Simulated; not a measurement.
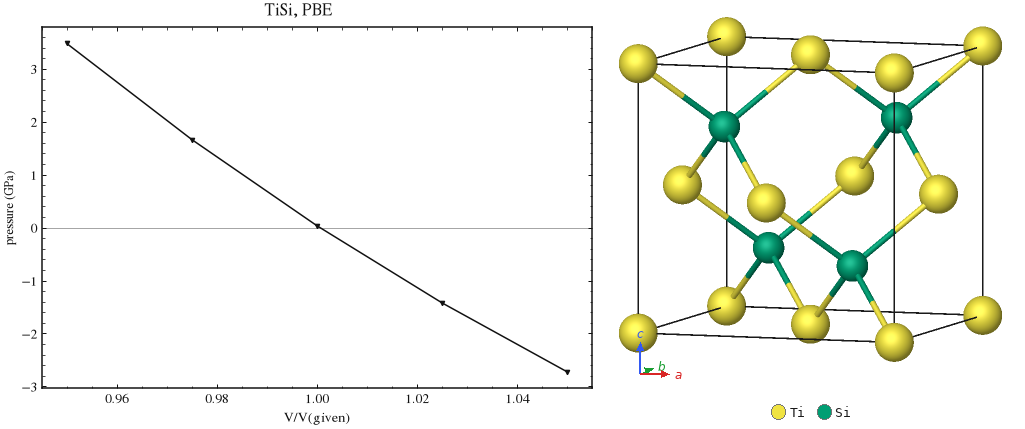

**Figure.** Pressure against V/V(given) for TiSi, space group F-43m (No. 216) (cell built by us, not taken from a database). The conventional cell is drawn beside the plot.

V(given) is 24.27 Å³/atom.

The pressure falls from 3.478 GPa at V/V(given) 0.950 to −2.727 GPa at 1.050, and changes sign near 1.001. The volume at zero pressure from a fit of the pressures is 24.3 Å³/atom. The bulk modulus from that fit is 61.6 GPa.

Computed with an electronic-structure code: periodic Kohn-Sham DFT of a crystal at fixed atoms, scaled to the stated factor times the given cell; pressure positive in compression. Level: PBE.

```csv
setting,value
method,frozen-core PAW
relativity,scalar
k mesh,12×12×12
occupations,Fermi–Dirac
smearing width,0.05 eV
wave cutoff,420 eV
PAW set,soft_2
```

Cell as given: a = 4.095 Å, b = 4.095 Å, c = 4.095 Å, α = 60.00°, β = 60.00°, γ = 60.00°; 2 atoms.

Note: small gap, it may come from the mesh.

Input of one of the runs behind the figure:
```
crystal:
  lattice:
    - [0.0, 2.8954153913, 2.8954153913]
    - [2.8954153913, 0.0, 2.8954153913]
    - [2.8954153913, 2.8954153913, 0.0]
  atoms:
    - { symbol: Ti, position: [0.0, 0.0, 0.0] }
    - { symbol: Si, position: [0.25, 0.25, 0.25] }
kpoints:
  mp_grid: { grid: [12, 12, 12] }
  band_path:
    path:
      - [0.0, 0.0, 0.0]
      - [-0.5, -0.5, 0.0]
      - [-0.375, -0.375, 0.25]
      - [-0.375, 0.0, 0.375]
      - [0.0, 0.0, 0.0]
      - [0.0, 0.0, 0.5]
      - [-0.5, -0.25, 0.25]
      - [-0.5, -0.5, 0.0]
    npoints: 14
scf:
  occupations: { method: fermi_dirac, width: 0.05 }
hamiltonian:
  xc: pbe
  pseudopotentials: { kind: paw }
output:
  forces: true
  stress: true
  eigenvalues: true
  efg: { contact_densities: true }
  populations: true
  bader: true
  dos: { projected: true, de: 0.2, e_range: [-14, 8] }
  write_density: true
  write_potential: true
  elf: true
  volumetric_format: npy
```

Run as:
```bash
dft run input.yaml --threads 1 --pin off --max-ram 2048MiB --backend cpu --events-out ev --progress --plain --runs-dir out
```

Cost: 5 timed runs behind this (inputs of 2 atoms) took 4.9 to 34 s of wall time each (median 6.1 s), on one thread of Arm Neoverse V1. The hosts were shared, so the times are rough. The program was a development build.
